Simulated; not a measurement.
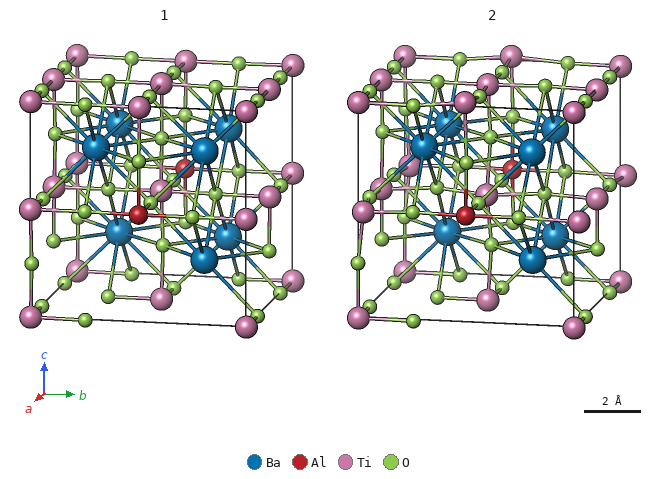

Two geometries of a defect cell of composition Ba7AlTi7O24 (cell charge −1), drawn at one scale. One is the start of a relaxation, the other its converged end. A ball-and-stick model of the cell of the calculation (origin shifted), seen slightly off an axis.

These are results of DFT, PBEsol, PAW, plane waves, not measurements. (plane-wave cutoff 420 eV; k-point mesh 1 × 1 × 1; mesh shifted by (0.25, 0.25, 0.25); collinear spin; atoms relaxed in a fixed cell; force threshold 0.03 eV/Å; at most 80 steps)

Question: Which of the two is the end point?

Answer: Structure 2 is the relaxed one. The energy falls by 0.784 eV per cell of the calculation in 8 geometry steps. The largest force component goes from 1.3 to 0.022 eV/Å. A Ti atom moves most: 0.21 Å along [3 −1 −2]. By element the largest moves are Ti 0.21 Å, O 0.09 Å, Al 0.09 Å, Ba 0.07 Å. The cell doesn't change. Near-neighbour distances that change, for instance: O–Ti 1.972 → 2.204 Å, Ba–Ti 3.410 → 3.611 Å, O–Ti 2.027 → 1.846 Å, Ba–Ti 3.432 → 3.611 Å. Bond angles that change, for instance: O–Ti–O 88.3° → 97.8°, O–Ti–O 178.0° → 168.6°, O–Ti–O 89.0° → 98.1°. Cost: 90 s on 7 threads of Arm Neoverse-V2, peak memory 1.5 GiB.

Limits of the set-up: the periodic images lie only 7.9 Å apart, so the values are limited by the cell's size; the cell is charged, on a uniform background, and energies carry no finite-size correction.
